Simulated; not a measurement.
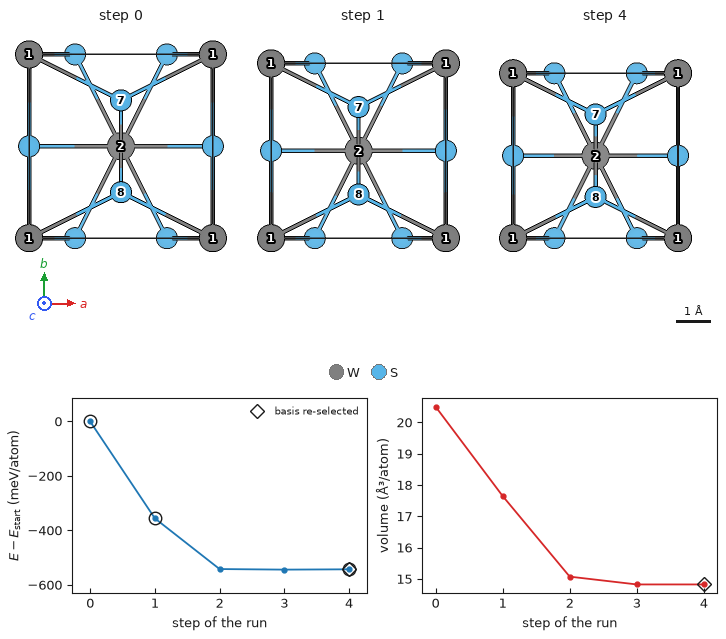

Frames of a relaxation of solid WS$_{3}$ (built on the A15_223 type) (coarse preliminary run), marked on the history of the run. The picture is a ball-and-stick view of the cell of the calculation, seen along the c axis.

Case: A15 type (Pm-3n, No. 223).

These are results of DFT r2SCAN, scalar-relativistic, plane waves, PAW, not measurements.

The input:
```yaml
crystal:
  lattice:
    - [5.4742840046, 0.0, 0.0]
    - [0.0, 5.4742840046, 0.0]
    - [0.0, 0.0, 5.4742840046]
  atoms:
    - { symbol: W, position: [0.0, 0.0, 0.0], spin: 2.43 }
    - { symbol: W, position: [0.5, 0.5, 0.5], spin: 2.43 }
    - { symbol: S, position: [0.0, 0.5, 0.25], spin: -0.21 }
    - { symbol: S, position: [0.0, 0.5, 0.75], spin: -0.21 }
    - { symbol: S, position: [0.25, 0.0, 0.5], spin: -0.21 }
    - { symbol: S, position: [0.75, 0.0, 0.5], spin: -0.21 }
    - { symbol: S, position: [0.5, 0.75, 0.0], spin: -0.21 }
    - { symbol: S, position: [0.5, 0.25, 0.0], spin: -0.21 }
basis:
  ecutwfc: 500
kpoints:
  mp_grid: { grid: [4, 4, 4] }
hamiltonian:
  xc: r2scan
scf:
  occupations: { method: gaussian, width: 0.1 }
  lower_state_search: "off"
output:
  forces: true
  stress: true
  eigenvalues: true
  populations: true
magnetization:
  spin_polarized: true
relax:
  adjacent_minimum: "off"
  f_tol: 0.04
  max_steps: 70
  cell: { stress_tol: 0.4 }
```

Launched with:
```bash
dft run input.yaml --threads 1 --pin off --max-ram 2560MiB --backend cpu --events-out ev --progress --plain --runs-dir out
```

### Describe the path.

After 3 accepted moves (4 points after the start) the energy has fallen by 543 meV per atom. All forces vanish by symmetry, so only the cell relaxes. The pressure goes from −20.16 to −0.09 GPa. At 1 point the geometry stayed and the basis and grid were re-selected for the new cell (energy shift of 1.1 meV per atom at most each time). The atoms keep their places relative to the cell (all moves are under 0.005 Å). The drawn cell changes as follows: a = b = c 5.474 → 4.913 Å (−10.2 %); the volume changes by −27.7 %. Among the contacts that change: W1–S3 3.060 → 2.747 Å. The space group stays Pm-3n (No. 223). The program noted that the starting moments weren't kept. Cost: 2.5 min on 1 thread of Intel(R) Xeon(R) Platinum 8375C CPU @ 2.90GHz (Ice Lake), on a shared host, peak memory 0.84 GiB. Energy changes below include the shifts from bases selected anew. From step 0 to 1: volume −13.9 %, energy −356 meV per atom. From step 1 to 4: volume −16.0 %, energy −187 meV per atom.

| step | E − E(0), meV/atom | pressure, GPa | volume, Å³/atom | note |
| --- | --- | --- | --- | --- |
| 0 | 0.00 | -20.16 | 20.507 |  |
| 1 | -355.70 | -18.13 | 17.651 |  |
| 2 | -541.69 | -2.49 | 15.074 |  |
| 3 | -543.79 | -0.06 | 14.825 |  |
| 4 | -542.65 | -0.09 | 14.825 | same geometry, new basis |
